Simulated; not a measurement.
```yaml
crystal:
  lattice:
    - [2.77695, 0.00000, 0.00000]
    - [-1.38848, 2.40491, 0.00000]
    - [0.00000, 0.00000, 4.46629]
  atoms:
    - { symbol: Rh, position: [0.33333, 0.66667, 0.25000] }
    - { symbol: Rh, position: [0.66667, 0.33333, 0.75000] }
```

Space group P6₃/mmc; set up as Rh, hcp; a generated structure, not necessarily the stable one; a base cell at its own volume; computed without spin polarisation.

All numbers below come from DFT, BLYP, plane waves (420 eV) with PAW, scalar-relativistic.

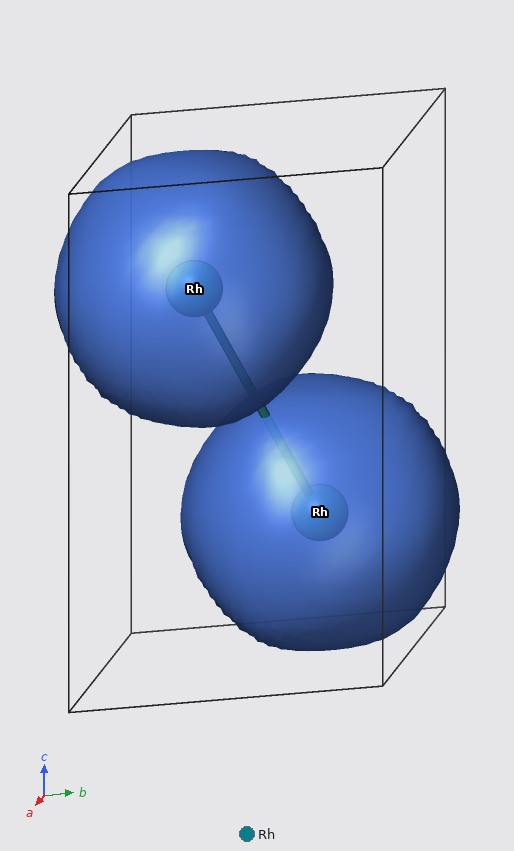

Rh. Isosurface of the valence pseudo-density at 0.4 e/Å³ (blue), seen slightly off an axis. Sticks mark near contacts.

In a PAW calculation such maps are meaningful between the atoms, not at the nuclei.

Q: What does this surface tell about the bonding?

A: At this value the density breaks into separate islands; it holds about 85 % of the electrons treated as valence (semicore included). It bridges none of the near contacts. It is pinched off along the shortest Rh–Rh (2.75 Å) contacts. On the grid the lowest density along these lines, outside the cores, is 0.33 e/Å³ (Rh–Rh, 2.75 Å).

Timing: the BLYP equation of state behind this (2 atoms in its input) took 2.2 s of wall time on 2 threads of Arm Neoverse V2. The host was shared with other jobs. The program was a development build.
